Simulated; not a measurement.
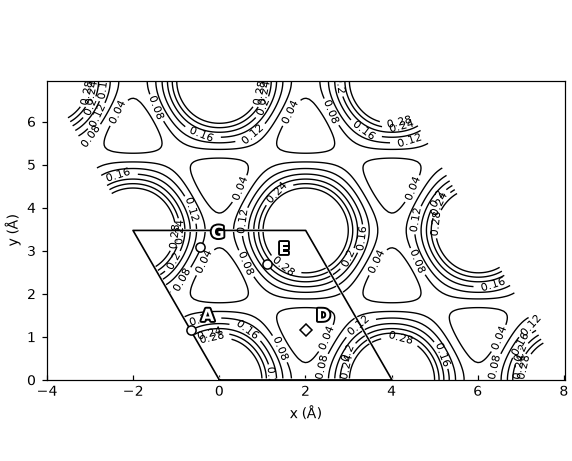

A bilayer of two BeTe sheets of the honeycomb type (4 atoms in the cell). The upper layer of a bilayer is slid over the lower one; relaxed at each slide: nothing; the origin of the map has Be3 above Be1; the distance between the facing planes is held at 3.46 Å. Places are given modulo a cell vector. The map is drawn in real space over the plane of the slide. The scan uses a 9 × 9 grid; 12 points were computed and 69 follow by symmetry. Energies are in J/m², from the lowest grid point. At a held distance the lowest stacking need not be the one that binds best once the distance relaxes. All numbers below come from DFT PBE+D3(BJ), scalar-relativistic, plane waves, PAW. Settings: cutoff 420 eV, k-mesh 9×9×1, gaussian smearing 0.05 eV, no spin polarisation.

Drawn: contour lines labelled in J/m² (none above 0.28), the outline of one cell of the 2 × 2 shown, lettered points. Between grid points the surface is interpolated.

Question: Is A the lowest point of the computed grid?

Answer: No. A lies 0.158 J/m² above the lowest grid point, which is at (3/9, 6/9) of the cell vectors.

Question: What kind of point is each of A, D, E, G: minimum, saddle, maximum or slope?

Answer: A: on a slope; D: minimum; E: on a slope; G: on a slope. (In these two coordinates alone; a stationary point may lie a little off the grid point.)

Question: Rank the lettered points by energy, lowest first.

Answer: D (0.000 J/m²), G (0.085 J/m²), A (0.158 J/m²), E (0.206 J/m²).

Time and hardware: the run behind this (4 atoms in its input) took 1.8 min of wall time on one thread of Intel Xeon 6975P-C (Granite Rapids). Launch command: `dft run input.yaml --threads 1 --pin off --max-ram 3072MiB --backend cpu --events-out ev --progress --plain --runs-dir out`. The host was shared, so the time is rough. The program was a development build.
